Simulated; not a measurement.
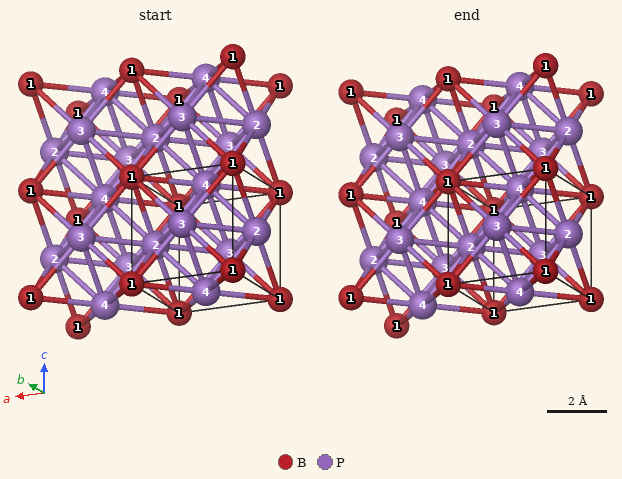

The structure of solid BP₃ (built on the Cu3Au (L1_2)_221 type) (coarse preliminary run) before (left) and after (right) a relaxation, at one scale.

The picture is a ball-and-stick view of the cell of the calculation, repeated 2 × 1 × 2 with one cell outlined, seen from a free direction.

Case: Cu3Au (L1_2) type (Pm-3m, No. 221).

Computed with DFT PBE, scalar-relativistic, plane waves, PAW. (plane-wave cutoff 420 eV; k-point mesh 4 × 4 × 4; occupations gaussian; smearing width 0.1 eV; no spin polarisation; cell and atoms relaxed; force threshold 0.04 eV/Å; at most 70 steps)

> What changed between the two?

After 1 accepted move (2 points after the start) the energy has fallen by 49.8 meV per atom. All forces vanish by symmetry, so only the cell relaxes. Pressure: −9.79 GPa at the start and 0.18 GPa at the end. The SCF was repeated once at an unchanged geometry on a basis and grid sized afresh for the cell, which shifted the energy by 0.3 meV per atom at most. The atoms keep their places relative to the cell (all moves are under 0.005 Å). The volume changes by −10.8 %, with a = b = c 3.845 → 3.702 Å (−3.7 %). Among the contacts that change: P2–P3 2.719 → 2.618 Å, B1–P2 2.719 → 2.618 Å. The space group stays Pm-3m (No. 221).

Limits of the set-up: the k-point mesh may be coarse for a cell with partly filled bands.

Time and hardware: the PBE cell relaxation behind this (4 atoms in its input) needed 1.3 s of wall time on one thread of Intel Xeon 6975P-C (Granite Rapids), with a peak memory of 0.33 GiB. Command: `dft run input.yaml --threads 1 --pin off --max-ram 2560MiB --backend cpu --events-out ev --progress --plain --runs-dir out`. The host was shared, so the time is rough. The program was a development build.
